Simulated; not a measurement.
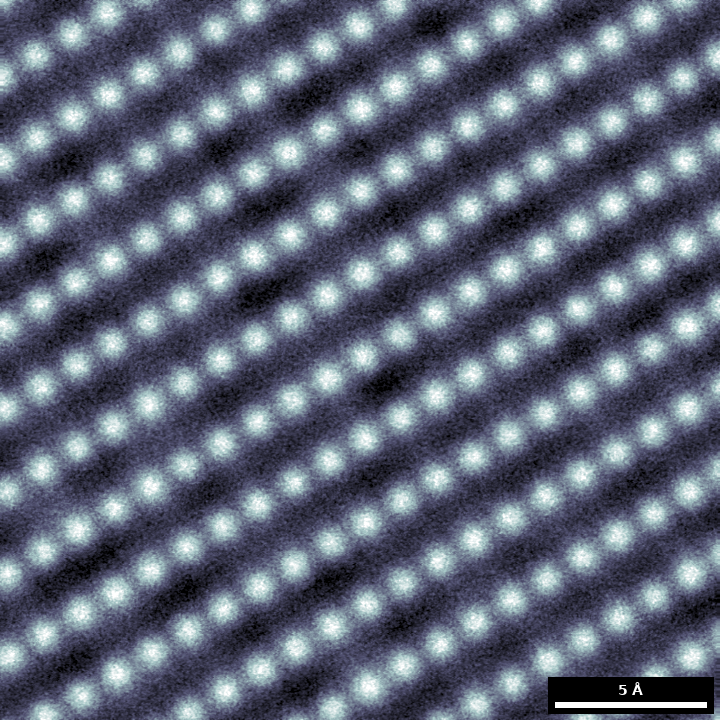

Integrated-DPC-like image of Pt (P6_3/mmc, No. 194) along [210]. Simulated as the projected potential of neutral atoms (B = 0.8 Å²) blurred by a 0.61 Å probe, the thin-sample limit of integrated differential phase contrast. The display is stretched by a gamma of 0.65; percentages refer to the linear signal. Shot noise, a slight drift and the speckle of an amorphous layer were added. Model: a calculation's starting geometry; the starting structure was generated, so it need not be a known form of this composition.

> Interpret the image.

The columns repeat on a rectangular net of 1.38 × 2.38 Å (plane group p2mm). All columns are alike (Pt). The shortest distance between visible columns is 1.38 Å in projection. Along the beam the structure repeats every 4.79 Å (by the cell; the image doesn't show it).

Run time: the run behind this (2 atoms in its input) needed 11 s (wall time) on one thread (processor not recorded). The program was a development build.
